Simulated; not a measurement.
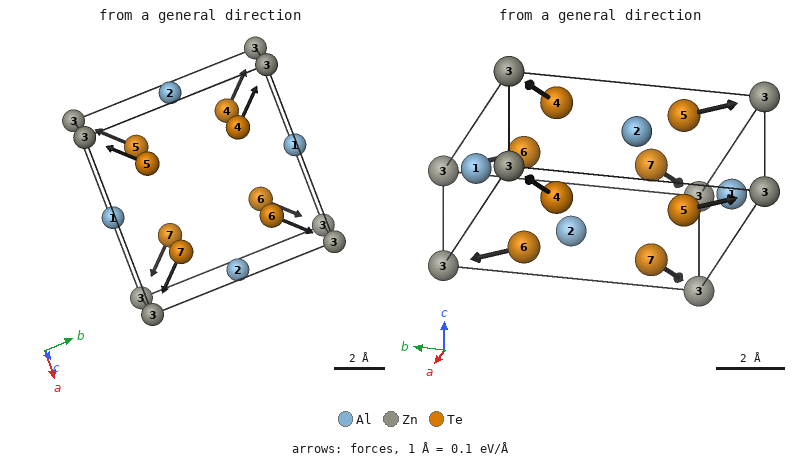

A spheres-only rendering, viewed from two general directions. Thin lines show the simulation cell, with boundary atoms drawn in all their periodic places. The arrows are the computed forces on the atoms.

System: Al$_{2}$ZnTe$_{4}$. The numbers come from DFT, r2SCAN+rVV10, plane waves, PAW, using cutoff 500 eV, k-points on a 4×4×10 grid, Fermi-Dirac smearing of 0.03 eV, no spin polarisation.

Question: Would an optimiser stop at this geometry?

Answer: No. The atoms still feel forces of up to about 0.14 eV/Å, above a usual threshold of 0.01 to 0.03 eV/Å.

Question: On which atom is the force largest?

Answer: All Te atoms, about 0.14 eV/Å.

The structure was taken from a structure type filled with these elements by a generator (whether the compound takes this form wasn't checked). Earlier steps of the study may have refined or changed the cell and positions. It was run through an electronic-structure code as a DFT input.

Cost: the r2SCAN+rVV10 single point behind this (7 atoms in its input) took 12 s of wall time on 4 threads of Intel Xeon Platinum 8581C (Emerald Rapids), with a peak memory of 1.4 GiB. The host was shared, and the program was a development build.
